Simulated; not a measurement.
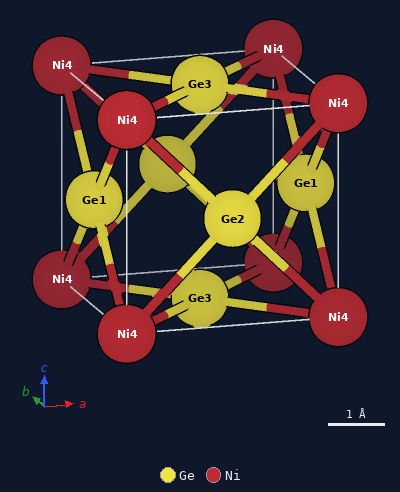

Fig. 1: The input geometry of the first run (ball-and-stick view of the cell of the calculation, seen slightly off an axis; atoms are numbered from 1 in the order of the input). An atom can appear more than once, as a periodic image.

# What a change does: single-point calculation on NiGe3

System: NiGe3 (4 atoms in the cell).
Method of the first run: DFT PBEsol, scalar-relativistic, plane waves, PAW, spin-polarised.

The structure was built on a prototype by a generator; it need not be a known phase. Text and figures count atoms from 1; the logs count them from 0 in places.

### Input, the first run
```yaml
crystal:
  lattice:
    - [3.9634904449, 0.0, 0.0]
    - [0.0, 3.9634904449, 0.0]
    - [0.0, 0.0, 3.9634904449]
  atoms:
    - { symbol: Ge, position: [0.0, 0.5, 0.5] }
    - { symbol: Ge, position: [0.5, 0.0, 0.5] }
    - { symbol: Ge, position: [0.5, 0.5, 0.0] }
    - { symbol: Ni, position: [0.0, 0.0, 0.0], spin: 2.5 }
basis:
  ecutwfc: 420
kpoints:
  mp_grid: { grid: [10, 10, 10] }
hamiltonian:
  xc: pbesol
scf:
  occupations: { method: gaussian, width: 0.1 }
  lower_state_search: "off"
output:
  forces: true
  stress: true
  eigenvalues: true
  populations: true
magnetization:
  spin_polarized: true
```

Command:
```bash
dft run input.yaml --threads 1 --pin off --max-ram 2560MiB --backend cpu --events-out ev --progress --plain --runs-dir out
```

Hardware: 1 thread of Arm Neoverse V2, 24 GiB of memory available, shared host.

### Output, shortened to warnings, some set-up lines, iterations and results (the first run)
```
WARN: the starting moments were not kept: the SCF closed with an absolute magnetisation of 1.5e-6 μB, where they sum to 2.5 μB in size (1 site). That is at most 0.1 of that sum. Measured as dr2_m measures the in/out step, that magnetisation stands 5.6e-13 eV from none, at or under the dr2_threshold of 1.0e-7 eV: it is no larger than a step whose dr2_m would equal this threshold. The system may …
Basis set: ecut = 420 eV, 1213 PW (Γ), exchange–correlation on 54×54×54 points (8 copies of the dense FFT grid, shifted against one another)
Symmetry: 48 space group operations
k-points: 56 of 1000
Initial density: superposition of atomic densities (chi_scale 0.1, normalization cell)
[...]
SCF iter   1: F=—  HF=-18565.051051 eV  |F-HF|=—  |Δ(HF+E_count)|=         —  Δρ=1.96e-1 (↑5.14e-2 ↓1.96e-1)  dr2=1.26e1  dr2_m=8.53e0  M=0.240 μB ∫|m|=0.392 μB  β_m=0.30  …
SCF iter   2: F=—  HF=-18564.488344 eV  |F-HF|=—  |Δ(HF+E_count)|=   5.63e-1  Δρ=9.07e-2 (↑9.07e-2 ↓3.47e-2)  dr2=1.17e0  dr2_m=2.10e0  M=0.629 μB ∫|m|=0.813 μB  β_m=0.30  …
SCF iter   3: F=—  HF=-18564.459173 eV  |F-HF|=—  |Δ(HF+E_count)|=   2.92e-2  Δρ=8.34e-2 (↑4.41e-2 ↓8.34e-2)  dr2=1.66e0  dr2_m=2.28e0  M=0.332 μB ∫|m|=0.473 μB  β_m=0.30  …
SCF iter   4: F=—  HF=-18565.340912 eV  |F-HF|=—  |Δ(HF+E_count)|=   8.82e-1  Δρ=9.95e-2 (↑9.95e-2 ↓9.39e-2)  dr2=2.03e1  dr2_m=1.61e-2  M=0.992 μB ∫|m|=1.177 μB  β_m=1.00  …
SCF iter   5: F=—  HF=-18564.401103 eV  |F-HF|=—  |Δ(HF+E_count)|=   9.40e-1  Δρ=5.78e-2 (↑2.85e-2 ↓5.78e-2)  dr2=5.60e-1  dr2_m=1.06e0  M=0.321 μB ∫|m|=0.471 μB  β_m=0.30  …
[... 10 lines ...]
SCF iter  16: F=—  HF=-18564.531353 eV  |F-HF|=—  |Δ(HF+E_count)|=   4.50e-7  Δρ=2.85e-5 (↑2.85e-5 ↓8.22e-6)  dr2=6.20e-7  dr2_m=6.64e-8  M=0.000 μB ∫|m|=0.000 μB  β_m=0.76  …
SCF iter  17: F=-18564.531353 eV  HF=-18564.531353 eV  |F-HF|=3.68e-8  |Δ(HF+E_count)|=   3.60e-8  Δρ=5.14e-6 (↑5.14e-6 ↓3.65e-6)  dr2=4.34e-8  dr2_m=4.34e-10  M=0.000 μB …
SCF iter  18: F=-18564.531353 eV  HF=-18564.531353 eV  |F-HF|=1.03e-9  |Δ(HF+E_count)|=   4.83e-9  Δρ=1.02e-6 (↑1.02e-6 ↓4.35e-7)  dr2=1.38e-9  dr2_m=8.20e-11  M=0.000 μB …
SCF iter  19: F=-18564.531353 eV  HF=-18564.531353 eV  |F-HF|=1.13e-10  |Δ(HF+E_count)|=  1.42e-10  Δρ=2.51e-7 (↑2.24e-7 ↓2.51e-7)  dr2=1.39e-10  dr2_m=8.53e-13  M=0.000 μB …
SCF 1 converged in 19 iterations: F = -18564.531353 eV  dr2 = 1.39e-10
SCF converged after 19 iterations
Magnetization: 0.0000 μB (30.0000 up, 30.0000 down)
Absolute magnetization: 0.0000 μB (∫|ρ↑−ρ↓|, with the PAW one-centre terms)
Spin contamination: 0.0000 ħ² per cell (⟨S²⟩ above its minimum at these occupations)
Per-site moments (μB) at R_I (Å): [(-6.027649910605745e-8, 1.1560770254372115), (-6.027649943385607e-8, 1.1560770254372115), (-6.027649921800852e-8, 1.1560770254372115), (-4.6675718398899e-8, 1.1560770254372115)]
Free energy (F): -18564.531353 eV
Harris-Foulkes:  -18564.531353 eV  (|F-HF|=1.13e-10)
Internal energy: -18564.520070 eV  (E = F + TS)
E sigma→0 (E₀):  -18564.525711 eV
Entropy (-TS):   -0.011283 eV (-2.821 meV/atom)
Fermi energy:    13.529307 eV
--- Per-component energies (eV) ---
  E_band       = -602.993888
  E_kinetic    = 619.862349
  E_local      = -10043.320302  (includes V_loc(G=0)·N_el)
  E_nonlocal   = 1898.980543
  E_hartree    = 4344.397985
  E_xc         = -310.426607
  E_vxc        = -304.528982  (∫ρ·V_xc dr)
  E_paw        = -7532.106207  (= ΣΔE_a)
  E_vpaw       = -1462.785786  (= ΣTr[D̂ρ^β])
  E_aug_tail   = 0.001606  (compensation charges beyond the density's cutoff)
  E_ewald      = -7544.860536
  E_core_change = 2.951098  (= ΣΔE_core)
  E_smearing   = -0.011283  (= −TS)
  E_closure    = -0.000000  (closes the sum)
  Σ components = -18564.531353   (vs F -18564.531353, Δ=0.00e0)
--- Forces (eV/Å), atoms counted from 1 ---
  atom   1  Ge     0.00000000    -0.00000000     0.00000000
  atom   2  Ge     0.00000000    -0.00000000     0.00000000
  atom   3  Ge     0.00000000    -0.00000000     0.00000000
  atom   4  Ni    -0.00000000     0.00000000     0.00000000
  max |Σ_I F_I| component: 3.87e-29 eV/Å
--- Stress (GPa, compression-positive) ---
       -0.000543      -0.000000       0.000000
        0.000000      -0.000543       0.000000
        0.000000       0.000000      -0.000543
  P = ⅓ Tr σ = -0.0005 GPa (-0.005 kbar)
--- Löwdin populations: 4 sites ---
  site symbol       q [e]    m [muB]
     0     Ge     14.0815    -0.0000
     1     Ge     14.0815    -0.0000
     2     Ge     14.0815    -0.0000
     3     Ni     17.5004    -0.0000
  spilling = 0.004252 (of n_electrons = 60.000000)
```

For the second run the input was changed thus:
```diff
-  ecutwfc: 420
+  ecutwfc: 500
-  xc: pbesol
+  xc: r2scan
```

What does this change do to the results?

The total energies belong to different methods, so their difference says nothing on which is more stable or more accurate. The pressure goes from 0.00 to 1.58 GPa. The functional changes from PBEsol to r2SCAN. The SCF takes 27 iterations against 19. The plane waves at Γ go from 1213 to 1575. On the same kind of shared host the second run took about 3.9 times as long.

### Output, shortened to warnings, some set-up lines, iterations and results (the second run)
```
WARN: the starting moments were not kept: the SCF closed with an absolute magnetisation of 1.6e-5 μB, where they sum to 2.5 μB in size (1 site). That is at most 0.1 of that sum. Measured as dr2_m measures the in/out step, that magnetisation stands 4.3e-10 eV from none, at or under the dr2_threshold of 1.0e-7 eV: it is no larger than a step whose dr2_m would equal this threshold. The system may …
Basis set: ecut = 500 eV, 1575 PW (Γ), exchange–correlation on 120×120×120 points (64 copies of the dense FFT grid, shifted against one another)
Symmetry: 48 space group operations
k-points: 56 of 1000
Initial density: superposition of atomic densities (chi_scale 0.1, normalization cell)
[...]
SCF iter   1: F=-18740.895943 eV  HF=-18752.538767 eV  |F-HF|=1.16e1  |Δ(HF+E_count)|=         —  Δρ=2.00e-1 (↑4.05e-2 ↓2.00e-1)  dr2=1.47e1  dr2_τ=8.85e-2  dr2_m=7.95e0  …
SCF iter   2: F=-18751.235520 eV  HF=-18751.806899 eV  |F-HF|=5.71e-1  |Δ(HF+E_count)|=   7.32e-1  Δρ=7.40e-2 (↑7.40e-2 ↓3.69e-2)  dr2=5.31e-1  dr2_τ=1.39e-2  dr2_m=1.65e0  …
SCF iter   3: F=-18750.903708 eV  HF=-18751.932509 eV  |F-HF|=1.03e0  |Δ(HF+E_count)|=   1.26e-1  Δρ=8.03e-2 (↑3.77e-2 ↓8.03e-2)  dr2=1.67e0  dr2_τ=1.19e-2  dr2_m=1.95e0  …
SCF iter   4: F=-18737.528897 eV  HF=-18752.724468 eV  |F-HF|=1.52e1  |Δ(HF+E_count)|=   7.92e-1  Δρ=1.02e-1 (↑8.38e-2 ↓1.02e-1)  dr2=1.79e1  dr2_τ=3.13e-2  dr2_m=6.27e-2  …
SCF iter   5: F=-18751.806957 eV  HF=-18751.790990 eV  |F-HF|=1.60e-2  |Δ(HF+E_count)|=   9.33e-1  Δρ=4.94e-2 (↑4.94e-2 ↓2.41e-2)  dr2=2.98e-1  dr2_τ=1.12e-2  dr2_m=7.66e-1  …
[... 18 lines ...]
SCF iter  24: F=-18752.128644 eV  HF=-18752.128643 eV  |F-HF|=1.63e-7  |Δ(HF+E_count)|=   5.65e-7  Δρ=1.27e-5 (↑1.27e-5 ↓8.72e-6)  dr2=2.37e-7  dr2_τ=2.71e-10  dr2_m=2.40e-9  …
SCF iter  25: F=-18752.128644 eV  HF=-18752.128644 eV  |F-HF|=9.72e-8  |Δ(HF+E_count)|=   2.55e-7  Δρ=4.45e-6 (↑4.45e-6 ↓9.23e-7)  dr2=7.81e-9  dr2_τ=1.70e-11  dr2_m=3.61e-9  …
SCF iter  26: F=-18752.128644 eV  HF=-18752.128644 eV  |F-HF|=1.33e-8  |Δ(HF+E_count)|=   1.09e-7  Δρ=1.76e-6 (↑5.44e-7 ↓1.76e-6)  dr2=9.46e-10  dr2_τ=3.78e-12  …
SCF iter  27: F=-18752.128644 eV  HF=-18752.128644 eV  |F-HF|=1.20e-10  |Δ(HF+E_count)|=   1.74e-8  Δρ=8.03e-7 (↑5.93e-7 ↓8.03e-7)  dr2=9.11e-10  dr2_τ=6.99e-13  …
SCF 1 converged in 27 iterations: F = -18752.128644 eV  dr2 = 9.11e-10
this state was not tested for a lower state beside it, because the mixer in use, unlike msr1, does not test its closes by its own steps (another_mixer; see scf.mixing.algorithm and scf.lower_state_search)
SCF converged after 27 iterations
Magnetization: 0.0000 μB (30.0000 up, 30.0000 down)
Absolute magnetization: 0.0000 μB (∫|ρ↑−ρ↓|, with the PAW one-centre terms)
Spin contamination: 0.0000 ħ² per cell (⟨S²⟩ above its minimum at these occupations)
Per-site moments (μB) at R_I (Å): [(-4.874027026188717e-7, 1.1560770254372115), (-4.874027023378295e-7, 1.1560770254372115), (-4.87402702519382e-7, 1.1560770254372115), (1.0855864083879664e-5, 1.1560770254372115)]
Free energy (F): -18752.128644 eV
Harris-Foulkes:  -18752.128644 eV  (|F-HF|=1.20e-10)
Internal energy: -18752.120967 eV  (E = F + TS)
E sigma→0 (E₀):  -18752.124806 eV
Entropy (-TS):   -0.007676 eV (-1.919 meV/atom)
Fermi energy:    13.614905 eV
--- Per-component energies (eV) ---
  E_band       = -647.755970
  E_kinetic    = 618.055292
  E_local      = -10054.895095  (includes V_loc(G=0)·N_el)
  E_nonlocal   = 1904.476875
  E_hartree    = 4362.740936
  E_xc         = -285.794382
  E_vxc        = -320.973213  (∫ρ·V_xc dr)
  E_paw        = -7748.286957  (= ΣΔE_a)
  E_vpaw       = -1540.394385  (= ΣTr[D̂ρ^β])
  E_aug_tail   = 0.000267  (compensation charges beyond the density's cutoff)
  E_vtau       = 20.494867  (kinetic-family band-sum trace: ∫τ·v_τ [+ j·A + Jᵃ·Aᵃ] dr)
  E_ewald      = -7544.860536
  E_core_change = -3.557366  (= ΣΔE_core)
  E_smearing   = -0.007676  (= −TS)
  E_closure    = 0.000000  (closes the sum)
  Σ components = -18752.128644   (vs F -18752.128644, Δ=0.00e0)
--- Forces (eV/Å), atoms counted from 1 ---
  atom   1  Ge     0.00000000     0.00000000     0.00000000
  atom   2  Ge     0.00000000    -0.00000000     0.00000000
  atom   3  Ge     0.00000000    -0.00000000     0.00000000
  atom   4  Ni     0.00000000     0.00000000     0.00000000
  max |Σ_I F_I| component: 4.54e-29 eV/Å
--- Stress (GPa, compression-positive) ---
        1.575180      -0.000000       0.000000
        0.000000       1.575180      -0.000000
        0.000000       0.000000       1.575180
  P = ⅓ Tr σ = 1.5752 GPa (15.752 kbar)
--- Löwdin populations: 4 sites ---
  site symbol       q [e]    m [muB]
     0     Ge     14.0903    -0.0000
     1     Ge     14.0903    -0.0000
     2     Ge     14.0903    -0.0000
     3     Ni     17.4818     0.0000
  spilling = 0.004123 (of n_electrons = 60.000000)
```

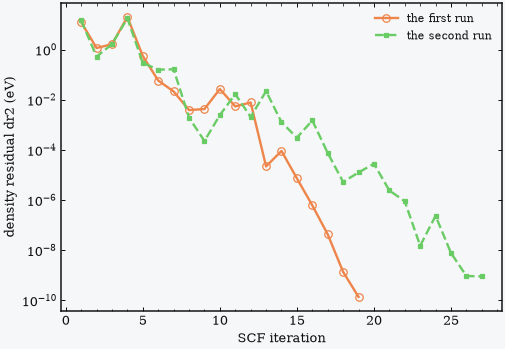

Fig. 2: Convergence of the two runs: density residual dr2 against the SCF iteration. The first run takes 19 iterations in all, and the second run takes 27.

### The two runs side by side

| quantity | the first run | the second run |
| --- | --- | --- |
| outcome | converged | converged |
| free energy per atom (eV) | −4641.1328 | −4688.0322 |
| energy per atom, smearing taken to zero (eV) | −4641.1314 | −4688.0312 |
| gap on the mesh (eV) | 0.00 | 0.00 |
| net moment of the cell (μB) | 0.00 | 0.00 |
| absolute moment of the cell (μB) | 0.00 | 0.00 |
| pressure (GPa) | 0.00 | 1.58 |
| largest force (eV/Å) | 0.000 | 0.000 |
| SCF iterations | 19 | 27 |
| irreducible k-points | 56 | 56 |
| plane waves at Γ | 1213 | 1575 |
| wall time (shared host) | 25 s | 96 s |

For the first run: Warnings: starting moments were lost or changed. For the second run: The electronic state found may not be the lowest one. Warnings: starting moments were lost or changed; no lower state was ruled out.
